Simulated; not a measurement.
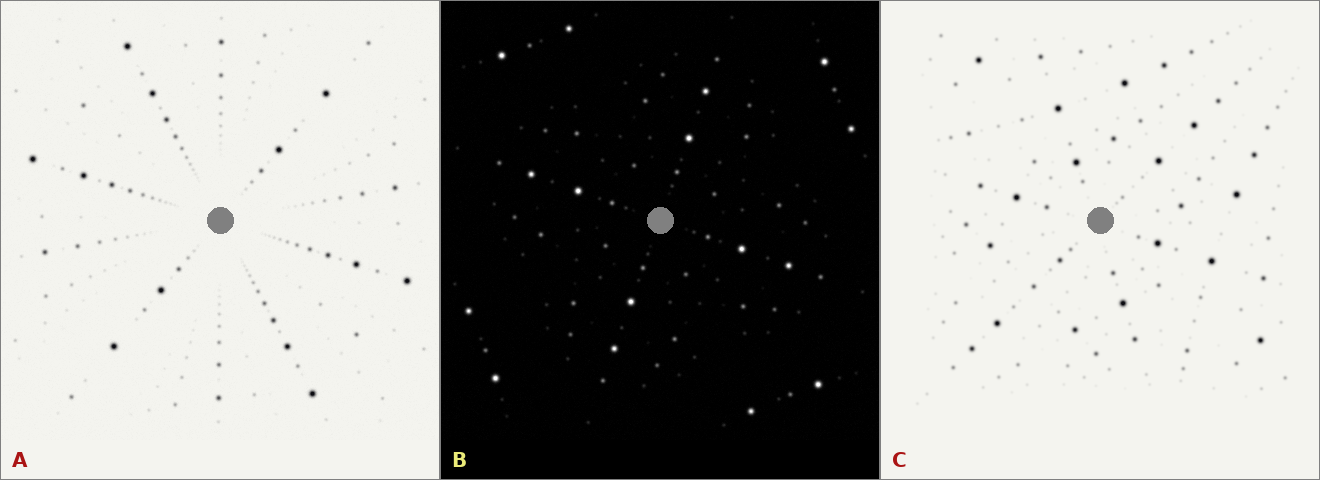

Simulated back-reflection Laue patterns (white X-rays, 0.45 to 2.2 Å, flat plate covering ±45° about the beam, kinematic intensities, seen from the source). Crystal: Rh, space group I4_1/amd (No. 141), a = 4.74 Å, c = 2.71 Å. Structure: coordinates from a relaxation with the program, DFT r2SCAN, scalar-relativistic, plane waves, PAW; the starting structure was generated, so it need not be a known form of this composition.

| atom | site | symmetry | x | y | z |
| --- | --- | --- | --- | --- | --- |
| Rh | 4a | -4m2 | 0.0000 | 0.0000 | 0.0000 |

**The directions [001], [101], [110] point towards the source, in some order. Which is which?**

A: [110], symmetry 2mm (a twofold axis with two mirror lines). B: [001], symmetry 4mm (a fourfold axis with mirror lines). C: [101], symmetry m (one mirror line). The Laue class is 4/mmm.

Run time: the r2SCAN cell relaxation behind this (2 atoms in its input) took 5.5 min (wall time) on one thread (processor not recorded). The program was a development build.
